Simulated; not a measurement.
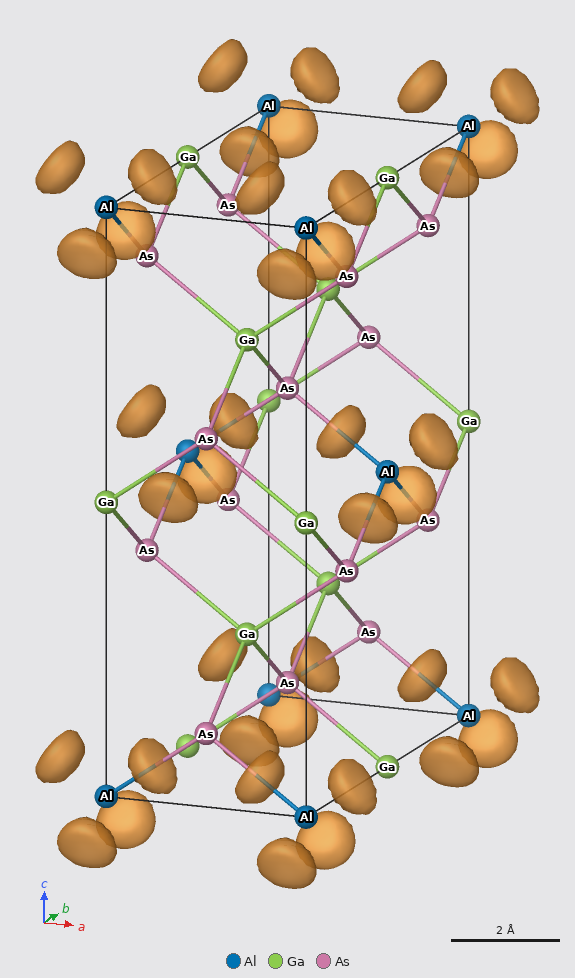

Figure. AlGa$_{3}$As$_{4}$. Isosurface of the ELF at 0.85 (orange), seen slightly off an axis. Core shells and regions of very low density are left out. Sticks mark near contacts.

Space group Amm2; started from the ordered alloy on zincblende lattice prototype, which need not be the ambient phase.

All numbers below come from DFT, PBE0, plane waves, PAW.

Input file:

```
crystal:
  lattice:
    - [4.0123053743, 0.0, 0.0]
    - [0.0, 4.0103010711, 5.6646705986]
    - [0.0, -4.0103010711, 5.6646705986]
  atoms:
    - { symbol: Al, position: [0.0, 0.0004024272, 0.0004024272] }
    - { symbol: Ga, position: [0.5, 0.0003885069, 0.4996264072] }
    - { symbol: Ga, position: [0.5, 0.4996264072, 0.0003885069] }
    - { symbol: Ga, position: [0.0, 0.49968973, 0.49968973] }
    - { symbol: As, position: [0.5, 0.124690215, 0.124690215] }
    - { symbol: As, position: [0.0, 0.1247619215, 0.6254947796] }
    - { symbol: As, position: [0.0, 0.6254947796, 0.1247619215] }
    - { symbol: As, position: [0.5, 0.6249460126, 0.6249460126] }
kpoints:
  mp_grid: { grid: [4, 2, 2] }
  band_path:
    path:
      - [0.0, 0.0, 0.0]
      - [0.0, 0.5, 0.5]
      - [0.0, 0.6247018543, 0.3752981457]
      - [0.0, 0.3752981457, -0.3752981457]
      - [0.5, 0.0, 0.0]
      - [0.5, 0.3752981457, -0.3752981457]
      - [0.5, 0.6247018543, 0.3752981457]
      - [0.5, 0.5, 0.5]
      - [0.0, 0.5, 0.0]
    npoints: 1
hamiltonian:
  xc: pbe0
scf:
  occupations: { method: fixed }
  n_extra_bands: 6
output:
  forces: true
  stress: true
  eigenvalues: true
  write_density: true
  write_potential: true
  elf: true
  volumetric_format: npy
```

Run with:

```sh
dft run input.yaml --threads 4 --pin off --max-ram 6451MiB --backend cpu --events-out ev --progress --plain --runs-dir out
```

Below, planes, directions and counts refer to the conventional cell (a = 4.01 Å, b = 8.02 Å, c = 11.33 Å, α = 90.00°, β = 90.00°, γ = 90.00°).

Question: What do the ELF domains correspond to?

Answer: The surface consists of eight regions between bonded Al–As atoms (shared pairs), counted in one cell of 16 atoms. Regions shared between cells count once.

Values along some short contacts:
Al–As (2.45 Å): the ELF peaks at about 0.95 between the atoms; a shared electron pair. Ga–As (2.45 Å): the ELF peaks at about 0.80 between the atoms; a shared electron pair.

Question: Metal or insulator at this level of theory?

Answer: It is gapped, with a Kohn–Sham gap of 2.2 eV on the k-point mesh, an upper bound to the gap of this method.

The PBE0 single point behind this (8 atoms in its input) took 50 s of wall time on 4 threads of Intel Xeon 6975P-C (Granite Rapids), with a peak memory of 2.1 GiB. The host was shared, so the time is rough. The program was a development build.
